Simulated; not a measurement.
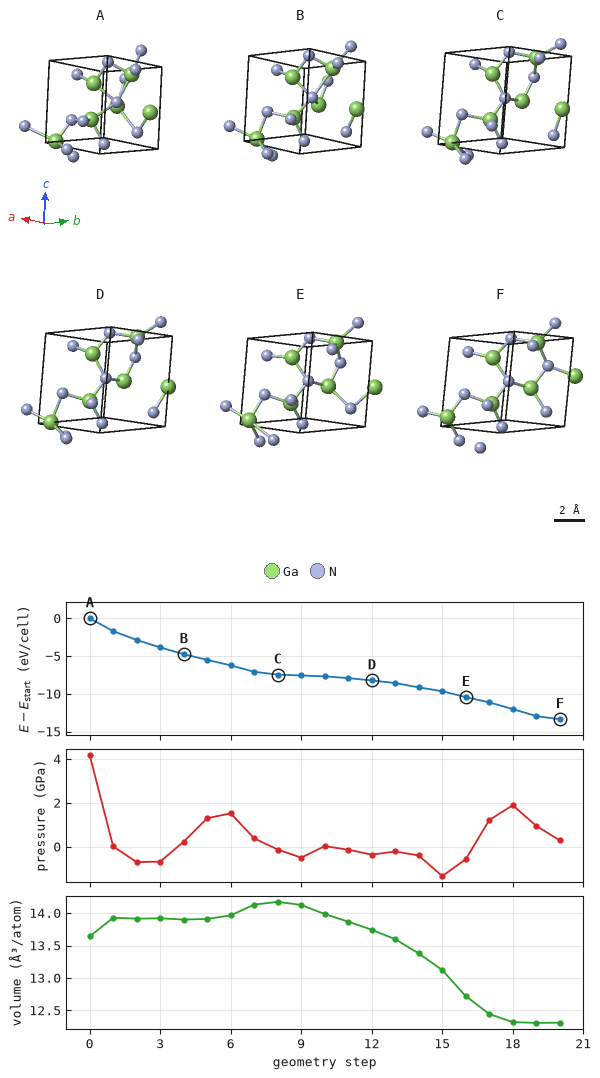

Frames of a relaxation of an amorphous cell of composition GaN (coarse preliminary run), marked on the history of the run. The picture is a ball-and-stick view of the cell of the calculation, seen from a free direction.

Case: atoms packed at random at 1.16 times the crystal's volume.

Method: DFT PBE, scalar-relativistic, plane waves, PAW.

Input
```yaml
crystal:
  lattice:
    - [5.351157, -0.081255, 0.218977]
    - [-0.081255, 5.438917, 0.176364]
    - [0.218977, 0.176364, 5.639714]
  atoms:
    - { symbol: Ga, position: [0.1099966085, 0.9390224737, 0.434135912] }
    - { symbol: Ga, position: [0.900292332, 0.083383378, 0.0241271894] }
    - { symbol: Ga, position: [0.1859714182, 0.4365598473, 0.532331955] }
    - { symbol: Ga, position: [0.3699677364, 0.835265793, 0.8687325196] }
    - { symbol: Ga, position: [0.7508638116, 0.530599761, 0.2839075464] }
    - { symbol: Ga, position: [0.6251238958, 0.4311029526, 0.7482496658] }
    - { symbol: "N", position: [0.0837545903, 0.7093993898, 0.2071652797] }
    - { symbol: "N", position: [0.4422934643, 0.6688353144, 0.5287157661] }
    - { symbol: "N", position: [0.6042180042, 0.637815645, 0.9981515939] }
    - { symbol: "N", position: [0.0734258571, 0.4456327182, 0.8802974773] }
    - { symbol: "N", position: [0.5994671211, 0.113171574, 0.8782878945] }
    - { symbol: "N", position: [0.7396267027, 0.1861938127, 0.3004502311] }
  symmetry: { detect: false }
basis:
  ecutwfc: 420
kpoints:
  mp_grid: { grid: [3, 3, 3], shift: [0.0, 0.0, 0.0] }
hamiltonian:
  xc: pbe
scf:
  occupations: { method: gaussian, width: 0.1 }
  lower_state_search: "off"
output:
  forces: true
  stress: true
  eigenvalues: true
relax:
  adjacent_minimum: "off"
  f_tol: 0.04
  max_steps: 70
  cell: { stress_tol: 0.3 }
```

Run as
```bash
dft run input.yaml --threads 2 --pin off --max-ram 5120MiB --backend cpu --events-out ev --progress --plain --runs-dir out
```

> What happens along the run?

The run was cut off at its time limit before the relaxation converged, so the last structure is only a point on the way. The energy falls by 13.367 eV per cell of the calculation in 20 geometry steps. The largest force component goes from 2.5 to 0.12 eV/Å. The pressure goes from 4.18 to 0.29 GPa. The atom that moves furthest relative to the cell is Ga1 (1.68 Å along [−2 0 1]). Largest moves by element: Ga 1.68 Å, N 1.65 Å. The drawn cell changes as follows: a 5.356 → 4.967 Å (−7.3 %), b 5.442 → 5.272 Å (−3.1 %), c 5.647 → 6.131 Å (+8.6 %), α 86.4° → 82.7°, β 85.5° → 91.9°, γ 91.6° → 111.9°; the volume changes by −9.7 %. Among the contacts that change: Ga2–N9 4.748 → 1.996 Å, Ga1–N8 3.812 → 2.017 Å, Ga1–N11 3.746 → 1.995 Å, Ga1–N10 3.555 → 1.987 Å. New near contacts form, among them: Ga1–N10 (3.55 → 1.99 Å), Ga1–N11 (3.75 → 1.99 Å), Ga1–N12 (2.56 → 1.93 Å), Ga1–N8 (3.81 → 2.02 Å). Near contacts open, among them: Ga1–N7 (1.86 → 3.19 Å), Ga2–N10 (2.23 → 3.61 Å), Ga4–N8 (2.19 → 3.34 Å). Among the angles between lasting bonds that change: N7–Ga3–N8 79.8° → 122.4°, Ga4–N9–Ga5 145.5° → 107.1°, Ga3–N8–Ga6 89.0° → 124.3°. Cost: 7.3 min on 2 threads of Intel(R) Xeon(R) Processor @ 2.50GHz (Skylake/Cascade Lake), on a shared host, peak memory 0.53 GiB. From step 0 to 4: N12 moves most (0.70 Å), volume +1.9 %, energy −4.749 eV per cell of the calculation. From step 4 to 8: Ga and N atoms move most (0.60 Å), volume +2.0 %, energy −2.705 eV per cell of the calculation. From step 8 to 12: Ga1 moves most (0.68 Å), volume −3.0 %, energy −0.775 eV per cell of the calculation. From step 12 to 16: N11 moves most (0.66 Å), volume −7.4 %, energy −2.208 eV per cell of the calculation. From step 16 to 20: N10 moves most (0.69 Å), volume −3.2 %, energy −2.930 eV per cell of the calculation.

Limits of the set-up: the periodic images lie only 5.4 Å apart, so the values are limited by the cell's size.
